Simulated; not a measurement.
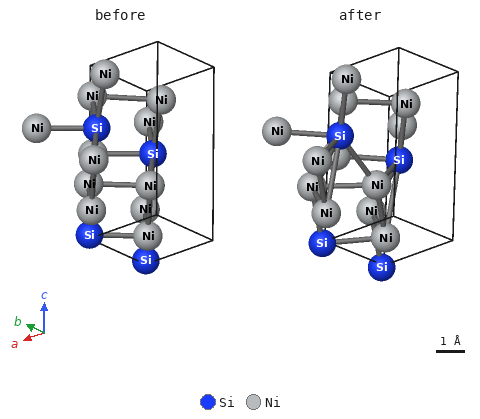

The structure of crystalline SiNi₃ (a generated structure, set up in P1) (coarse preliminary run) before (left) and after (right) a relaxation, at one scale.

A ball-and-stick model of the cell of the calculation, repeated 1 × 2 × 1 with one cell outlined, seen from a free direction.

Computed with DFT PBE, scalar-relativistic, plane waves, PAW.

Input file:
```yaml
crystal:
  lattice:
    - [2.2614889779, -2.3503789469, 2.3207336827]
    - [2.2838475078, 2.343736854, -2.3497343055]
    - [-0.0356427156, 4.6786417233, 4.6549939107]
  atoms:
    - { symbol: Si, position: [-0.0137632682, 0.0111725463, 0.0183468003] }
    - { symbol: Si, position: [0.4886299697, 0.490295437, 0.4956667212] }
    - { symbol: Ni, position: [0.5211844197, 0.5335533761, 0.0185491385] }
    - { symbol: Ni, position: [0.9667806882, -0.0163331513, 0.4869654911] }
    - { symbol: Ni, position: [0.798748651, 0.2540282557, 0.251551169] }
    - { symbol: Ni, position: [0.2028147314, 0.6888645375, 0.737386929] }
    - { symbol: Ni, position: [0.2892248056, 0.7740979035, 0.2422302268] }
    - { symbol: Ni, position: [0.7463800025, 0.2643210952, 0.7493035241] }
basis:
  ecutwfc: 420
kpoints:
  mp_grid: { grid: [6, 6, 4] }
hamiltonian:
  xc: pbe
scf:
  occupations: { method: gaussian, width: 0.2 }
  lower_state_search: "off"
output:
  forces: true
  stress: true
  eigenvalues: true
relax:
  adjacent_minimum: "off"
  f_tol: 0.025
  max_steps: 60
  cell: { stress_tol: 0.25 }
```

Command:
```bash
dft run input.yaml --threads 1 --pin off --max-ram 2560MiB --backend cpu --events-out ev --progress --plain --runs-dir out
```

**Describe what moved and what it gained.**

The run was cut off at its time limit before it had confirmed the relaxation, so the last structure need not be the relaxed one. Ni5 moves most relative to the cell: 0.49 Å along [1 1 0]. Largest moves by element: Ni 0.49 Å, Si 0.26 Å. Cell: a 4.003 → 4.009 Å (+0.1 %), b 4.029 → 4.090 Å (+1.5 %), c 6.600 → 6.429 Å (−2.6 %), α 90.1° → 91.7°, β 90.6° → 92.1°, γ 111.1° → 108.9°. Volume +0.3 %. Among the contacts that change: Si2–Ni7 3.171 → 2.557 Å, Si2–Ni5 3.023 → 2.465 Å, Si1–Ni8 3.368 → 2.868 Å, Ni6–Ni8 2.007 → 2.401 Å. Bond angles that change, for instance: Ni3–Ni7–Ni4 173.3° → 146.2°, Si1–Ni5–Si2 170.9° → 144.8°, Ni3–Ni5–Ni4 170.6° → 145.3°. The space group stays P1 (No. 1). After 3 geometry steps the energy has fallen by 2.604 eV per cell of the calculation. The largest force component goes from 3.4 to 0.98 eV/Å. Pressure: 9.12 GPa at the start and −4.45 GPa at the end.

Timing: the PBE cell relaxation behind this (8 atoms in its input) was stopped at its time limit after 5.7 min of wall time on one thread of Arm Neoverse V1, with a peak memory of 0.61 GiB. The host was shared, so the time is rough. The program was a development build.
